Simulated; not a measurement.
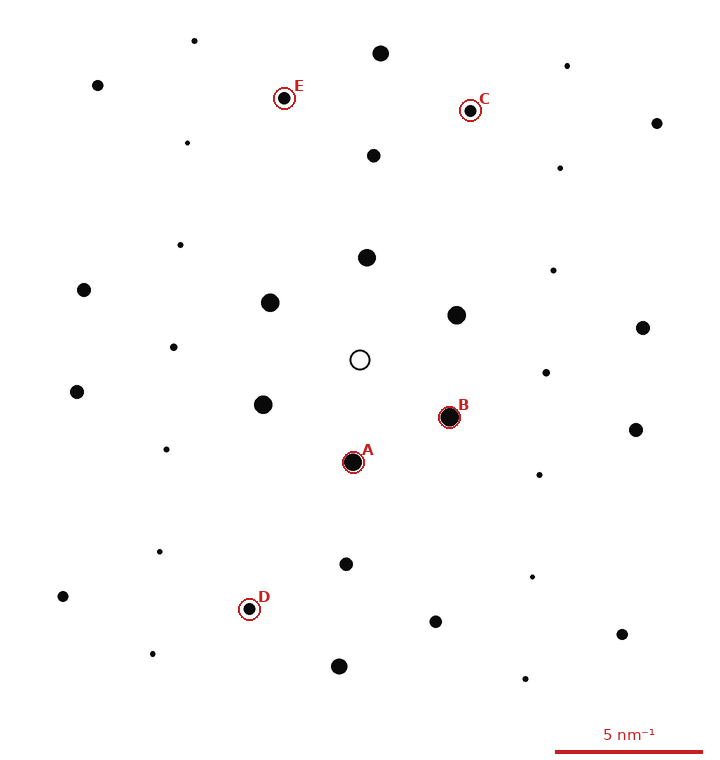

The pattern is a kinematic simulation for 200 kV electrons (no multiple scattering; isotropic B = 0.5 Å²). The zone axis points towards the electron source and the pattern is seen from the source side.

BPt, space group P6_3/mmc (No. 194), a = 3.299 Å, c = 9.962 Å (hexagonal axes). Structure: coordinates from a relaxation with the program, DFT PBE, scalar-relativistic, plane waves, PAW; the starting structure was generated, so it need not be a known form of this composition.

```
B Pt
1.0
     3.29889    0.00000    0.00000
    -1.64945    2.85693    0.00000
     0.00000    0.00000    9.96180
B Pt
4 4
Direct
  0.00000 0.00000 0.00000
  0.33333 0.66667 0.25000
  0.00000 0.00000 0.50000
  0.66667 0.33333 0.75000
  0.66667 0.33333 0.11718
  0.66667 0.33333 0.38282
  0.33333 0.66667 0.61718
  0.33333 0.66667 0.88282
```

Spot A is indexed 0 -1 0 and spot B 1 -1 -1.

Q: What are the indices of the remaining marked spots?

A: C = −3A + B = 1 2 -1 (d = 1.074 Å). D = 3A − B = -1 -2 1 (d = 1.074 Å). E = −2A − B = -1 3 1 (d = 1.074 Å).

Q: Find the zone axis.

A: The cross product of A and B is parallel to [101]; every spot obeys hu + kv + lw = 0.

Q: What are the spacings of A and B and the angle between them?

A: d(A) = 2.857 Å, d(B) = 2.746 Å, and the angle is 61.3°.

A run of the PBE cell relaxation behind this (8 atoms in its input) needed 59 s of wall time on one thread of Intel Xeon 6975P-C (Granite Rapids). The command was `dft run input.yaml --threads 1 --pin off --max-ram 2560MiB --backend cpu --events-out ev --progress --plain --runs-dir out`. The host was shared, so the time is rough. The program was a development build.
